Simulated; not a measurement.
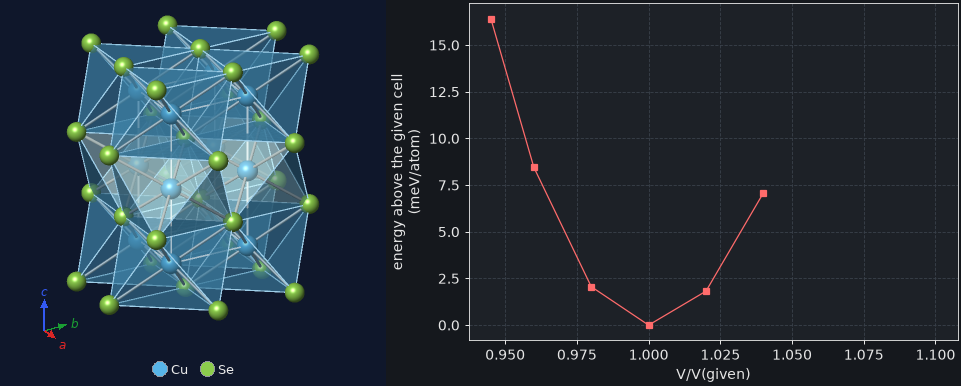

Plotted: energy above the given cell against V/V(given) for CuSe, space group P6_3/mmc (No. 194) (cell built by us, not taken from a database). The conventional cell is drawn beside the plot.

The given structure:
```yaml
crystal:
  lattice:
    - [3.86953, 0.00000, 0.00000]
    - [-1.93476, 3.35111, 0.00000]
    - [0.00000, 0.00000, 5.30129]
  atoms:
    - { symbol: Cu, position: [0.00000, 0.00000, 0.00000] }
    - { symbol: Cu, position: [0.00000, 0.00000, 0.50000] }
    - { symbol: Se, position: [0.33333, 0.66667, 0.25000] }
    - { symbol: Se, position: [0.66667, 0.33333, 0.75000] }
```

Calculation: plane-wave density functional theory, PAW datasets, Gaussian smearing 0.05 eV: equation of state, the given cell scaled in volume with shape and atoms relaxed at each volume (as far as symmetry leaves them free); third-order Birch-Murnaghan fit. Level: PBE, collinear spin. The state reached is without moments.

- PAW set: soft_2
- wave cutoff: 420 eV
- k mesh: 10×10×6
- symmetry use: detected

V(given) is 17.19 Å³/atom.

The points at V/V(given) 1.070 and 1.100 are left out of the plot. What values does the calculation give there?

| V/V(given) | energy above the given cell (meV/atom) |
| --- | --- |
| 1.070 | 20.59 |
| 1.100 | 39.86 |

Limits of the calculation: not tested for a lower state; in some of the runs the starting moments died away.

Run times: 8 of the runs behind this (inputs of 4 atoms) took 25 to 51 s of wall time each (median 35 s), on 2 threads of Arm Neoverse V1. Launch command: `dft run input.yaml --threads 2 --pin off --max-ram 2662MiB --backend cpu --events-out ev --progress --plain --runs-dir out`. The hosts were shared, and the program was a development build.
